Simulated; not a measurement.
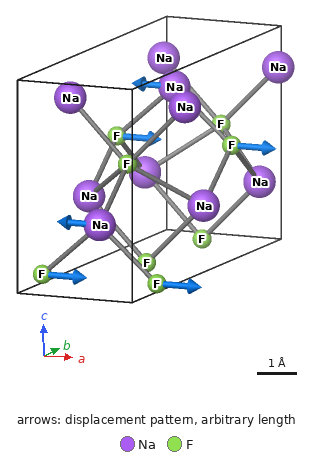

One vibrational mode of solid NaF (a generated structure) at the zone centre. Displacements are drawn as blue arrows; their common scale and sign are arbitrary. A ball-and-stick model of the conventional cell (2 times the calculation's cell), seen slightly off an axis. Lengths and directions refer to the drawn axes.

These are results of an electronic-structure code, DFT PBE, scalar-relativistic, plane waves, PAW, not measurements. Settings: plane-wave cutoff 420 eV; k-point mesh 6 × 8 × 6; occupations fixed; no spin polarisation.

Frequencies are those without the non-analytic (LO–TO) term.

What mode is this, and where does it lie in the spectrum?

Answer. This is the B₁ mode at 290 cm⁻¹, optical level 13 of 15, counted from below, infrared- and Raman-active by symmetry. The Na (4d) and F (4e) atoms hardly move; the F (2a) sublattice moves against the Na (2b) sublattice, along a; it stretches short F–Na bonds (2.18 Å); the kinetic energy is shared as F 55 %, Na 45 %. Its infrared intensity is 1.8 (D/Å)²/amu.

The PBE phonon run behind this needed 15 min (wall time) on one thread of Arm Neoverse V1, with a peak memory of 1.5 GiB. Launch command: `dft run input.yaml --threads 1 --pin off --max-ram 2560MiB --backend cpu --events-out ev --progress --plain --runs-dir out`. The host was shared with other jobs. The program was a development build.
